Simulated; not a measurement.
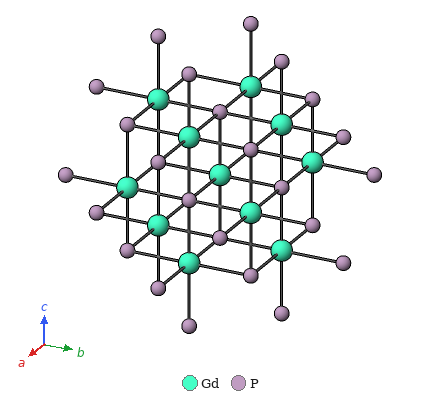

The structure, seen along [211]; the drawing may span several cells.

Structure (in its standard cell), the input geometry of an electronic-structure calculation (not necessarily at equilibrium); the starting structure was generated, so it need not be a known form of this composition:

```cif
data_structure
_symmetry_space_group_name_H-M 'Fm-3m'
_symmetry_Int_Tables_number 225
_cell_length_a 5.7960
_cell_length_b 5.7960
_cell_length_c 5.7960
_cell_angle_alpha 90.000
_cell_angle_beta 90.000
_cell_angle_gamma 90.000
_cell_volume 194.71
loop_
_atom_site_label
_atom_site_type_symbol
_atom_site_symmetry_multiplicity
_atom_site_Wyckoff_symbol
_atom_site_fract_x
_atom_site_fract_y
_atom_site_fract_z
_atom_site_occupancy
Gd1 Gd 4 b 0.50000 0.00000 0.00000 1
P1 P 4 a 0.00000 0.00000 0.00000 1
```

**What does the kinematic electron diffraction pattern along [211] look like at 100 kV (B = 0.8 Å²)?**

The spots form a rectangular net whose two shortest vectors correspond to d = 3.35 Å and 2.05 Å, 90.0° apart. They are -1 1 1 and 0 -2 2. The pattern has symmetry 2mm. The lattice centring (F) removes all reflections that break h + k = 2n, h + l = 2n.

Strongest reflections with d > 0.80 Å, one of each family (|F|² from tabulated Gaussian fits of the electron scattering factors, times a small damping for the curvature of the Ewald sphere):

```csv
hkl,d (Å),I (strongest = 100)
0 2 -2,2.049,100
2 -2 -2,1.673,63
1 -1 -1,3.346,40
2 0 -4,1.296,32
1 1 -3,1.748,15
0 4 -4,1.025,15
```

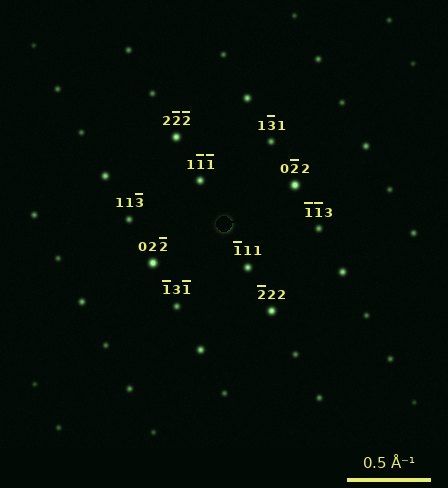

Calculated pattern, seen from the source side with [211] pointing towards the source.

Timing: the PBEsol single point behind this (2 atoms in its input) took 4.8 s (wall time) on 4 threads (processor not recorded). The program was a development build.
